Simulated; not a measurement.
**Geometry relaxation, with input and output: Sb**

Sb (Fm-3m, 1 atom in the cell), computed with DFT, LDA, PAW with the program's default frozen-core files, scalar-relativistic, no spin polarisation.

The structure was built on a prototype by a generator; it need not be a known phase. It belongs to a series of runs on one base structure; here: cell relaxed at zero pressure. Figures and captions count atoms from 1; the log counts them from 0 in places.

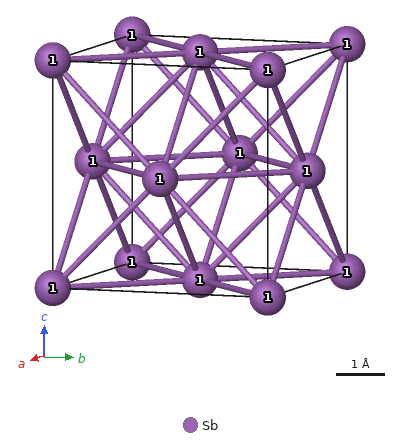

*The input geometry (ball-and-stick view of the cell 4 times as large as that of the calculation, set on its symmetry axes, seen slightly off an axis; atoms are numbered from 1 in the order of the input). An atom can appear more than once, as a periodic image.*

Near neighbours in the periodic cell (some may lie outside the picture): Sb has 12 Sb at 3.41 Å.

Summary

| quantity | value |
| --- | --- |
| outcome | converged |
| space group (tolerance 0.01 Å) | Fm-3m (225) |
| electrons treated | 15 |
| free energy | −6335.5451 eV |
| Fermi energy | 12.108 eV |
| pressure | −0.01 GPa |
| final volume | 25.76 Å³ |
| largest force (length of the vector) at the end | under 0.001 eV/Å |
| final cell | a = 3.315 Å, b = 3.315 Å, c = 3.315 Å, α = 60.00°, β = 60.00°, γ = 60.00° |
| hardware | 1 thread of Arm Neoverse V1, 24 GiB of memory available, shared host |
| wall time | 9.9 s |
| peak memory | 0.3 GiB |

Input
```yaml
crystal:
  lattice:
    - [0.0, 2.4101422642, 2.4101422642]
    - [2.4101422642, 0.0, 2.4101422642]
    - [2.4101422642, 2.4101422642, 0.0]
  atoms:
    - { symbol: Sb, position: [0.0, 0.0, 0.0] }
kpoints:
  mp_grid: { grid: [15, 15, 15] }
scf:
  occupations: { method: fermi_dirac, width: 0.1 }
hamiltonian:
  xc: lda
  pseudopotentials: { kind: paw }
output:
  forces: true
  stress: true
  write_density: true
  write_potential: true
  elf: true
  volumetric_format: npy
relax:
  f_tol: 0.005
  max_steps: 40
  cell: {}
```

Run as:
```bash
dft run input.yaml --threads 1 --pin off --max-ram 2048MiB --backend cpu --events-out ev --progress --plain --runs-dir out
```

What the program printed
```
Engine: dft, aarch64-unknown-linux-gnu
Pseudopotentials: kind: paw
Pseudopotential: Sb, paw, valence charge 15, recommended cutoff 420 eV (normal), Sb.paw
Functional definition: SPW92
  exchange = slater_x
  correlation = pw_c
Crystal: 1 atoms, lattice volume = 28.000 Å³
Basis set: ecut = 420 eV, 537 PW (Γ)
Bands: 12, of which v1, the nominal top of the filled ones, is band 8 counted from 1 (7 counted from 0)
Symmetry: 48 space group operations
Space group: Fm-3m (ITA 225), of the structure as read, at distance tolerance 3.0e-5 Å
k-points: 120 of 3375
Non-local potential: Sb, projectors of the file, l = 0: 2, l = 1: 2, l = 2: 2, l = 3: 2
PAW form: soft (Blöchl's): semilocal exchange-correlation on the pseudo side does not see the compensation charge
PAW frozen core: Sb, regenerated for the run's functional, and the local potential with it (the file was generated under x = pbe(κ = 0.804, μ = 0.2195149727645171), c = pbe(β = 0.06672455060314922))
PAW one-centre angular grid: Sb, 590 points (default); XC on 64 Gauss nodes
Initial density: superposition of atomic densities (neutral atoms: chi_scale 0, normalization atom), corrected by the library's trained network
Initial wavefunctions: pseudopotential atomic-orbital guess
Functional: x = slater, c = lda
SCF iter   1: F=—  HF=-6335.510944 eV  |F-HF|=—  |Δ(HF+E_count)|=         —  Δρ=6.33e-3  dr2=4.54e-3  ethr=1.77e-3  ⟨swp⟩=5.0  Hψ=8390  notcnv=0
preconditioner: auto → none  [metal: Δε(μ)=0.071 eV  Ē_g=12.366 eV  σ=0.100 eV  W_gap=0.18  n_scr=8 (ndim 8)  ℏωp=15.7 eV  f_vac=0.000  D(μ)=0.64/eV (n_scr^D=0)  sad-step TF]
SCF iter   2: F=—  HF=-6335.508812 eV  |F-HF|=—  |Δ(HF+E_count)|=   2.13e-3  Δρ=3.59e-3  dr2=1.50e-3  ethr=3.03e-5  ⟨swp⟩=1.6  Hψ=2501  notcnv=0
SCF iter   3: F=—  HF=-6335.508239 eV  |F-HF|=—  |Δ(HF+E_count)|=   5.73e-4  Δρ=6.77e-4  dr2=1.09e-4  ethr=1.00e-5  ⟨swp⟩=2.0  Hψ=2013  notcnv=0
SCF iter   4: F=—  HF=-6335.508167 eV  |F-HF|=—  |Δ(HF+E_count)|=   7.28e-5  Δρ=1.22e-4  dr2=2.09e-6  ethr=7.26e-7  ⟨swp⟩=2.0  Hψ=2300  notcnv=0
SCF iter   5: F=—  HF=-6335.508165 eV  |F-HF|=—  |Δ(HF+E_count)|=   1.87e-6  Δρ=1.44e-5  dr2=5.01e-8  ethr=1.39e-8  ⟨swp⟩=2.0  Hψ=2318  notcnv=0
SCF iter   6: F=-6335.508165 eV  HF=-6335.508165 eV  |F-HF|=1.12e-8  |Δ(HF+E_count)|=   2.97e-8  Δρ=6.04e-6  dr2=8.81e-9  ethr=3.34e-10  ⟨swp⟩=5.4  Hψ=7364  notcnv=0
SCF 1 converged in 6 iterations: F = -6335.508165 eV  dr2 = 8.81e-9
  greatest PAW one-centre occupation: 0.998 electrons in one spin orbital (limit 2), on the Sb atom at site 0 (counted from 0), in its partial waves of l = 2
relax step   1: F+E_penalty+E_count = -6335.50816476 eV  Δ(F+E_penalty+E_count) = +0.000e0 eV  max|allowed force component| = 0.000e0 eV/Å  Δτ_max = 0.0000 Å  P = -4.878 GPa  Ω = 28.000 Å³  (6 SCF iters, dr2 threshold 1.00e-7 eV, accepted)
Crystal: 1 atoms, lattice volume = 25.077 Å³
Basis set: ecut = 420 eV, 531 PW (Γ)
Initial density: handed on by an earlier stage of this run
Initial wavefunctions: those handed on with the density
iter 1 solved again at ethr=1.72e-6 eV; its pass at ethr=3.10e-3 eV (dr2=2.59e-4 eV) is discarded
SCF iter   1: F=—  HF=-6335.541721 eV  |F-HF|=—  |Δ(HF+E_count)|=         —  Δρ=1.32e-3  dr2=2.61e-4  ethr=1.72e-6  ⟨swp⟩=2.6  Hψ=13533  notcnv=0
preconditioner: auto → none  [metal: Δε(μ)=0.036 eV  Ē_g=13.074 eV  σ=0.100 eV  W_gap=0.09  n_scr=8 (ndim 8)  ℏωp=16.6 eV  f_vac=0.000  D(μ)=0.61/eV (n_scr^D=0)]
SCF iter   2: F=—  HF=-6335.541771 eV  |F-HF|=—  |Δ(HF+E_count)|=   4.97e-5  Δρ=6.24e-4  dr2=5.42e-5  ethr=1.72e-6  ⟨swp⟩=1.0  Hψ=1440  notcnv=0
SCF iter   3: F=—  HF=-6335.541798 eV  |F-HF|=—  |Δ(HF+E_count)|=   2.75e-5  Δρ=5.80e-5  dr2=6.30e-7  ethr=3.61e-7  ⟨swp⟩=1.3  Hψ=1513  notcnv=0
SCF iter   4: F=-6335.541798 eV  HF=-6335.541798 eV  |F-HF|=1.53e-9  |Δ(HF+E_count)|=   1.27e-7  Δρ=1.64e-5  dr2=2.38e-8  ethr=6.67e-10  ⟨swp⟩=8.2  Hψ=7674  notcnv=0
SCF 2 converged in 4 iterations: F = -6335.541798 eV  dr2 = 2.38e-8
relax step   2: F+E_penalty+E_count = -6335.54179832 eV  Δ(F+E_penalty+E_count) = -3.363e-2 eV  max|allowed force component| = 0.000e0 eV/Å  Δτ_max = 0.0000 Å  P = +1.970 GPa  Ω = 25.077 Å³  energy of the carried Pulay correction = +7.527e-4 eV  (4 SCF iters, dr2 threshold 1.00e-7 eV, accepted)
Crystal: 1 atoms, lattice volume = 25.853 Å³
iter 1 solved again at ethr=1.66e-7 eV; its pass at ethr=3.10e-3 eV (dr2=2.49e-5 eV) is discarded
SCF iter   1: F=—  HF=-6335.545547 eV  |F-HF|=—  |Δ(HF+E_count)|=         —  Δρ=3.87e-4  dr2=2.40e-5  ethr=1.66e-7  ⟨swp⟩=2.1  Hψ=13368  notcnv=0
preconditioner: auto → none  [metal: Δε(μ)=0.026 eV  Ē_g=12.872 eV  σ=0.100 eV  W_gap=0.07  n_scr=8 (ndim 8)  ℏωp=16.3 eV  f_vac=0.000  D(μ)=0.61/eV (n_scr^D=0)]
SCF iter   2: F=—  HF=-6335.545551 eV  |F-HF|=—  |Δ(HF+E_count)|=   4.37e-6  Δρ=1.86e-4  dr2=5.01e-6  ethr=1.60e-7  ⟨swp⟩=1.0  Hψ=1445  notcnv=0
SCF iter   3: F=-6335.545554 eV  HF=-6335.545554 eV  |F-HF|=2.84e-8  |Δ(HF+E_count)|=   2.54e-6  Δρ=1.72e-5  dr2=5.26e-8  ethr=6.67e-10  ⟨swp⟩=7.1  Hψ=7645  notcnv=0
SCF 3 converged in 3 iterations: F = -6335.545554 eV  dr2 = 5.26e-8
relax step   3: F+E_penalty+E_count = -6335.54555400 eV  Δ(F+E_penalty+E_count) = -3.756e-3 eV  max|allowed force component| = 0.000e0 eV/Å  Δτ_max = 0.0000 Å  P = -0.273 GPa  Ω = 25.853 Å³  energy of the carried Pulay correction = +5.449e-4 eV  (3 SCF iters, dr2 threshold 1.00e-7 eV, accepted)
Crystal: 1 atoms, lattice volume = 25.756 Å³
iter 1 solved again at ethr=6.87e-9 eV; its pass at ethr=3.10e-3 eV (dr2=1.03e-6 eV) is discarded
SCF iter   1: F=—  HF=-6335.545666 eV  |F-HF|=—  |Δ(HF+E_count)|=         —  Δρ=3.30e-5  dr2=2.04e-7  ethr=6.87e-9  ⟨swp⟩=3.0  Hψ=12245  notcnv=0
preconditioner: auto → none  [metal: Δε(μ)=0.025 eV  Ē_g=12.897 eV  σ=0.100 eV  W_gap=0.06  n_scr=8 (ndim 8)  ℏωp=16.4 eV  f_vac=0.000  D(μ)=0.61/eV (n_scr^D=0)]
SCF iter   2: F=-6335.545666 eV  HF=-6335.545666 eV  |F-HF|=6.96e-9  |Δ(HF+E_count)|=   1.12e-8  Δρ=1.62e-5  dr2=4.51e-8  ethr=6.67e-10  ⟨swp⟩=6.1  Hψ=7070  notcnv=0
SCF 4 converged in 2 iterations: F = -6335.545666 eV  dr2 = 4.51e-8
relax step   4: F+E_penalty+E_count = -6335.54566629 eV  Δ(F+E_penalty+E_count) = -1.123e-4 eV  max|allowed force component| = 0.000e0 eV/Å  Δτ_max = 0.0000 Å  P = -0.011 GPa  Ω = 25.756 Å³  energy of the carried Pulay correction = +5.706e-4 eV  (2 SCF iters, dr2 threshold 1.00e-7 eV, accepted)
Initial wavefunctions: pseudopotential atomic-orbital guess (no wavefunctions were taken with the density)
iter 1 solved again at ethr=3.65e-7 eV; its pass at ethr=3.10e-3 eV (dr2=5.47e-5 eV) is discarded
SCF iter   1: F=—  HF=-6335.545051 eV  |F-HF|=—  |Δ(HF+E_count)|=         —  Δρ=9.73e-5  dr2=3.29e-7  ethr=3.65e-7  ⟨swp⟩=2.8  Hψ=11837  notcnv=0
SCF iter   2: F=—  HF=-6335.545051 eV  |F-HF|=—  |Δ(HF+E_count)|=   3.39e-7  Δρ=4.78e-5  dr2=7.59e-8  ethr=2.19e-9  ⟨swp⟩=1.3  Hψ=1485  notcnv=0
SCF iter   3: F=—  HF=-6335.545051 eV  |F-HF|=—  |Δ(HF+E_count)|=   6.74e-8  Δρ=1.07e-6  dr2=1.25e-10  ethr=5.06e-10  ⟨swp⟩=1.3  Hψ=1532  notcnv=0
SCF iter   4: F=—  HF=-6335.545051 eV  |F-HF|=—  |Δ(HF+E_count)|=  8.64e-11  Δρ=3.38e-7  dr2=1.23e-11  ethr=1.00e-12  ⟨swp⟩=6.6  Hψ=6653  notcnv=0
SCF iter   5: F=-6335.545051 eV  HF=-6335.545051 eV  |F-HF|=0.00e0  |Δ(HF+E_count)|=  2.73e-12  Δρ=3.17e-8  dr2=1.42e-13  ethr=1.00e-12  ⟨swp⟩=5.0  Hψ=4913  notcnv=0
SCF 5 converged in 5 iterations: F = -6335.545051 eV  dr2 = 1.42e-13
relax step   5: F+E_penalty+E_count = -6335.54505064 eV  Δ(F+E_penalty+E_count) = +6.157e-4 eV  max|allowed force component| = 0.000e0 eV/Å  Δτ_max = 0.0000 Å  P = -0.010 GPa  Ω = 25.756 Å³  stress off target by 1.03e-2 GPa  SCF on the basis re-selected at this cell (its energy is not comparable with the rows above)  (5 SCF iters)
```

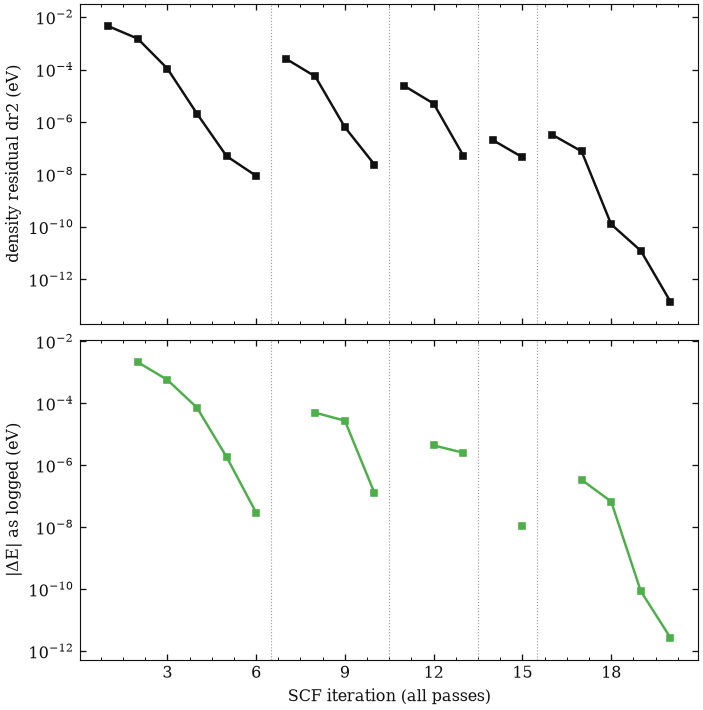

*Convergence of the self-consistent field: density residual dr2 and size of the energy change against the SCF iteration. The dotted lines part the SCF passes of the relaxation: geometry steps, rejected trials and re-solves on a re-selected basis.*

The 5 passes take 2 to 6 iterations each, 20 in all.

```
basis re-selected at this cell: Δ(F+E_penalty+E_count) = +6.157e-4 eV, ΔP = +0.001 GPa vs the last step (what re-selecting the basis moved, of the pressure what is left beyond the Pulay correction that the steps carried, after the strain that the cell walked since its last selection, with what the two solves' SCF thresholds leave and, on support functions, any second-order correction that the steps lacked; it is no measure of the basis error at this ecutwfc). This SCF's stress stands 1.03e-2 GPa from its target on what of the cell is left free (relax.cell.stress_tol is 5.00e-2 GPa) and its largest allowed force component is 0.00e0 eV/Å (relax.f_tol is 5.00e-3 eV/Å): within both
SCF converged after 5 iterations
Free energy (F): -6335.545051 eV
Harris-Foulkes:  -6335.545051 eV  (|F-HF|=0.00e0)
Internal energy: -6335.524589 eV  (E = F + TS)
E sigma→0 (E₀):  -6335.534820 eV
Entropy (-TS):   -0.020462 eV (-20.462 meV/atom)
Fermi energy:    12.108442 eV
--- Per-component energies (eV) ---
  E_band       = -137.782889
  E_kinetic    = 208.756850
  E_local      = -1403.470394  (includes V_loc(G=0)·N_el)
  E_nonlocal   = 365.648236
  E_hartree    = 641.429610
  E_xc         = -138.495088
  E_vxc        = -98.102162  (∫ρ·V_xc dr)
  E_paw        = -4425.604439  (= ΣΔE_a)
  E_vpaw       = -493.474621  (= ΣTr[D̂ρ^β])
  E_aug_tail   = -0.000002  (compensation charges beyond the density's cutoff)
  E_ewald      = -1584.348186
  E_core_change = 0.558824  (= ΣΔE_core)
  E_smearing   = -0.020462  (= −TS)
  E_closure    = -0.000000  (closes the sum)
  Σ components = -6335.545051   (vs F -6335.545051, Δ=0.00e0)
--- Forces (eV/Å), atoms counted from 1 ---
  atom   1  Sb    -0.00000000     0.00000000    -0.00000000
  max |Σ_I F_I| component: 9.86e-31 eV/Å
--- Stress (GPa, compression-positive) ---
       -0.010334       0.000000       0.000000
        0.000000      -0.010334      -0.000000
        0.000000      -0.000000      -0.010334
  P = ⅓ Tr σ = -0.0103 GPa (-0.103 kbar)
--- Band table (eV; the first three rows and the last of 120) ---
  k-point 0: bands = ["-17.1284", "-17.1284", "-17.1284", "-17.0825", "-17.0825", "-1.2360", "17.6230", "17.6230", "17.6230", "22.3689", "22.8600", "22.8600"]
  k-point 1: bands = ["-17.1279", "-17.1262", "-17.1262", "-17.0825", "-17.0825", "-1.1444", "16.7410", "17.5008", "17.5008", "21.5915", "23.0766", "23.0766"]
  k-point 2: bands = ["-17.1266", "-17.1208", "-17.1208", "-17.0813", "-17.0813", "-0.8705", "14.8691", "17.1964", "17.1964", "21.1092", "23.5730", "23.5730"]
  k-point 119: bands = ["-17.1166", "-17.1029", "-17.0921", "-17.0618", "-17.0242", "4.6173", "8.5877", "8.8869", "10.7871", "21.2698", "23.1670", "24.0619"]
--- Relaxed structure (4 steps of the walk, 4 accepted, 1 SCFs on fresh bases) ---
  F+E_penalty+E_count = -6335.54505064 eV   max|allowed force component| = 0.000e0 eV/Å   (the final SCF, on the basis selected at the relaxed cell)
  cell:  # Å, volume = 25.7561 Å³
    - [-2.0381488131582358e-34, 2.3439587857114748, 2.3439587857114748]
    - [2.3439587857114748, -3.923436465329604e-33, 2.3439587857114748]
    - [2.3439587857114748, 2.3439587857114748, -2.598639736776751e-33]
  atoms:
    - { symbol: Sb, position: [0.0, 0.0, 0.0] }
```

File rho_z.tsv
```
# z_ang	rho[e/angstrom^3]
# format = dft-planar-average/11
# lattice	-0.000000000	2.343958786	2.343958786
# lattice	2.343958786	-0.000000000	2.343958786
# lattice	2.343958786	2.343958786	-0.000000000
# sites	1
# site	51	0.000000000	0.000000000	0.000000000
0.000000	1.571813e0
0.138119	1.478855e0
0.276238	1.239023e0
0.414357	9.424751e-1
0.552476	6.744097e-1
0.690595	4.766551e-1
0.828715	3.480605e-1
0.966834	2.678600e-1
1.104953	2.162995e-1
1.243072	1.818384e-1
1.381191	1.593515e-1
1.519310	1.466363e-1
1.657429	1.425378e-1
1.795548	1.466363e-1
1.933667	1.593515e-1
2.071786	1.818384e-1
2.209906	2.162995e-1
2.348025	2.678600e-1
2.486144	3.480605e-1
2.624263	4.766551e-1
2.762382	6.744097e-1
2.900501	9.424751e-1
3.038620	1.239023e0
3.176739	1.478855e0
```

File v_z.tsv
```
# z_ang	v_es[eV]	v_tot[eV]
# format = dft-planar-average/11
# xc	lda
# density_cutoff_ev	1680
# datasets	Sb=:simpson_from_first_knot:soft:shift=-2821947
# lattice	-0.000000000	2.343958786	2.343958786
# lattice	2.343958786	-0.000000000	2.343958786
# lattice	2.343958786	2.343958786	-0.000000000
# sites	1
# site	51	0.000000000	0.000000000	0.000000000
0.000000	2.020489e0	-1.102805e1
0.138119	2.146263e0	-1.081640e1
0.276238	2.524268e0	-1.018458e1
0.414357	3.158075e0	-9.144887e0
0.552476	4.055530e0	-7.724858e0
0.690595	5.224889e0	-5.969138e0
0.828715	6.652926e0	-3.948410e0
0.966834	8.265009e0	-1.784518e0
1.104953	9.891709e0	3.233630e-1
1.243072	1.129696e1	2.120794e0
1.381191	1.228739e1	3.399736e0
1.519310	1.282665e1	4.114405e0
1.657429	1.299293e1	4.339432e0
1.795548	1.282665e1	4.114405e0
1.933667	1.228739e1	3.399736e0
2.071786	1.129696e1	2.120794e0
2.209906	9.891709e0	3.233630e-1
2.348025	8.265009e0	-1.784518e0
2.486144	6.652926e0	-3.948410e0
2.624263	5.224889e0	-5.969138e0
2.762382	4.055530e0	-7.724858e0
2.900501	3.158075e0	-9.144887e0
3.038620	2.524268e0	-1.018458e1
3.176739	2.146263e0	-1.081640e1
```

Trajectory as extended XYZ (Å, eV, eV/Å), 5 frames, from step=1 to step=5
```
1
Lattice="0.0000 2.4101 2.4101 2.4101 0.0000 2.4101 2.4101 2.4101 0.0000" Properties=species:S:1:pos:R:3:forces:R:3 step=1 energy=-6335.50817 pressure_GPa=-4.88
Sb    0.0000    0.0000    0.0000    0.0000   0.0000   0.0000
1
Lattice="0.0000 2.3232 2.3232 2.3232 0.0000 2.3232 2.3232 2.3232 0.0000" Properties=species:S:1:pos:R:3:forces:R:3 step=2 energy=-6335.54180 pressure_GPa=1.97
Sb    0.0000    0.0000    0.0000    0.0000   0.0000   0.0000
1
Lattice="0.0000 2.3469 2.3469 2.3469 0.0000 2.3469 2.3469 2.3469 0.0000" Properties=species:S:1:pos:R:3:forces:R:3 step=3 energy=-6335.54555 pressure_GPa=-0.27
Sb    0.0000    0.0000    0.0000    0.0000   0.0000   0.0000
1
Lattice="0.0000 2.3440 2.3440 2.3440 0.0000 2.3440 2.3440 2.3440 0.0000" Properties=species:S:1:pos:R:3:forces:R:3 step=4 energy=-6335.54567 pressure_GPa=-0.01
Sb    0.0000    0.0000    0.0000    0.0000   0.0000   0.0000
1
Lattice="0.0000 2.3440 2.3440 2.3440 0.0000 2.3440 2.3440 2.3440 0.0000" Properties=species:S:1:pos:R:3:forces:R:3 step=5 energy=-6335.54505 pressure_GPa=-0.01
Sb    0.0000    0.0000    0.0000    0.0000   0.0000   0.0000
```

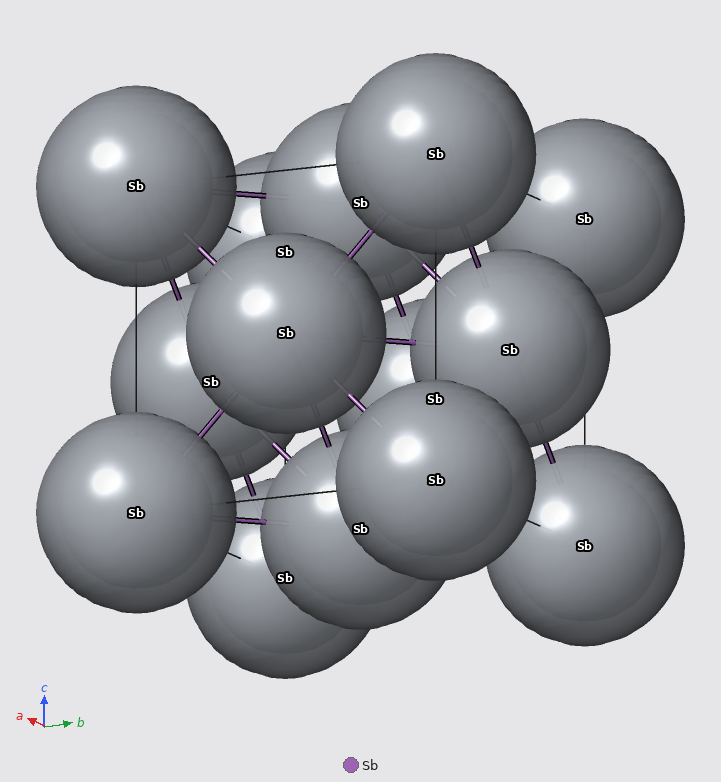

*Isosurface of the ELF at 0.4 (grey), seen at an oblique angle. Only the valence region is drawn (cores and ρ < 0.01 e/Å³ removed). Sticks mark near contacts. The outline is the cell set on symmetry axes.*

Values along some short contacts: Sb–Sb (3.31 Å): the ELF is about 0.30 at the midpoint; no localised pair between them. The plotted fields are those of the smooth pseudo-waves, so they aren't physical inside the PAW spheres.

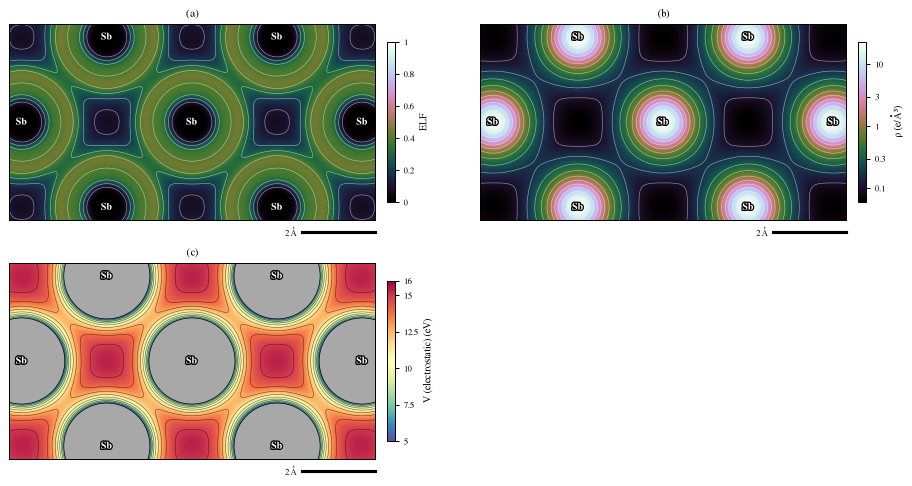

*(a) ELF; (b) valence charge density (pseudo); (c) electrostatic potential (local pseudopotential plus Hartree) felt by an electron on the (001) plane of the conventional cell. Grey discs, where drawn, cover atomic cores.*

The section cuts through Sb sites. Sb–Sb (3.31 Å): the density is about 0.17 e/Å³ at the midpoint; the ELF is about 0.30 at the midpoint (no localised pair between them). Away from the nuclei the density in this plane falls to 0.06 e/Å³ at its lowest. Outside the cores the potential energy rises away from the atoms and is highest about 2.3 Å from the nearest atoms; outside the discs it spans about 9 eV, and its zero is arbitrary.
